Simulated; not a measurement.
```cif
data_structure
_symmetry_space_group_name_H-M 'P 1'
_symmetry_Int_Tables_number 1
_cell_length_a 6.1095
_cell_length_b 6.1095
_cell_length_c 6.1095
_cell_angle_alpha 90.000
_cell_angle_beta 90.000
_cell_angle_gamma 90.000
_cell_volume 228.04
loop_
_atom_site_label
_atom_site_type_symbol
_atom_site_fract_x
_atom_site_fract_y
_atom_site_fract_z
_atom_site_occupancy
Ni1 Ni 0.50000 0.00000 0.00000 1
Ni2 Ni 0.00000 0.50000 0.00000 1
Ni3 Ni 0.00000 0.00000 0.50000 1
Ni4 Ni 0.50000 0.50000 0.50000 1
Cl1 Cl 0.25000 0.25000 0.25000 1
Cl2 Cl 0.75000 0.75000 0.25000 1
Cl3 Cl 0.75000 0.25000 0.75000 1
Cl4 Cl 0.25000 0.75000 0.75000 1
Cl5 Cl 0.75000 0.25000 0.25000 1
Cl6 Cl 0.25000 0.75000 0.25000 1
Cl7 Cl 0.25000 0.25000 0.75000 1
Cl8 Cl 0.75000 0.75000 0.75000 1
```

Space group Fm-3m; a structure generated by program, which may or may not match a known phase; spin-polarised.

Level of theory: DFT PBE, scalar-relativistic, plane waves, PAW.

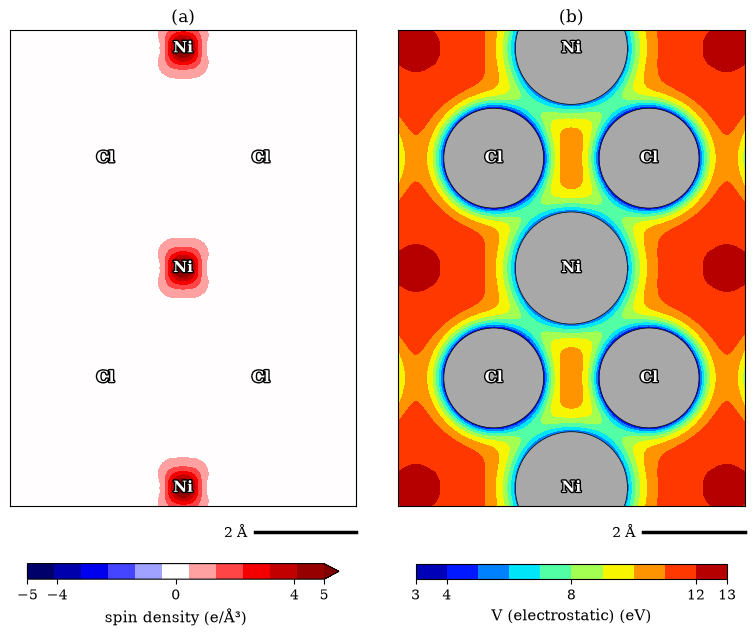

NiCl$_{2}$. (a) magnetisation density (up minus down); (b) electrostatic potential (local pseudopotential plus Hartree) felt by an electron on the (011) plane of the conventional cell. Grey discs cover the atomic cores in the potential map.

### Describe what can be read from this map.

- The plane passes through Ni and Cl nuclei.
- The largest spin moments sit on Ni: +1.4 μB (×4) in one cell of 12 atoms, with smaller moments on Cl (up to +0.27 μB): parallel main moments, as the calculation's own cell holds one site of this kind. The cell of the calculation (3 atoms) carries 2.0 μB of net spin moment.
- Outside the cores the potential energy rises away from the atoms and is highest about 2.6 Å from the nearest atoms; its zero is arbitrary.

### Does the calculation make it a metal, or give it a gap?

It has no gap at the Fermi level in this calculation; for some compounds with open d or f shells that is a failure of the functional, or of the magnetic order tried, and not a property.

The PBE cell relaxation behind this (3 atoms in its input) took 34 s (wall time) on one thread of Intel Xeon Platinum 8488C (Sapphire Rapids), with a peak memory of 0.62 GiB. The command was `dft run input.yaml --threads 1 --pin off --max-ram 2048MiB --backend cpu --events-out ev --progress --plain --runs-dir out`. The host was shared with other jobs. The program was a development build.
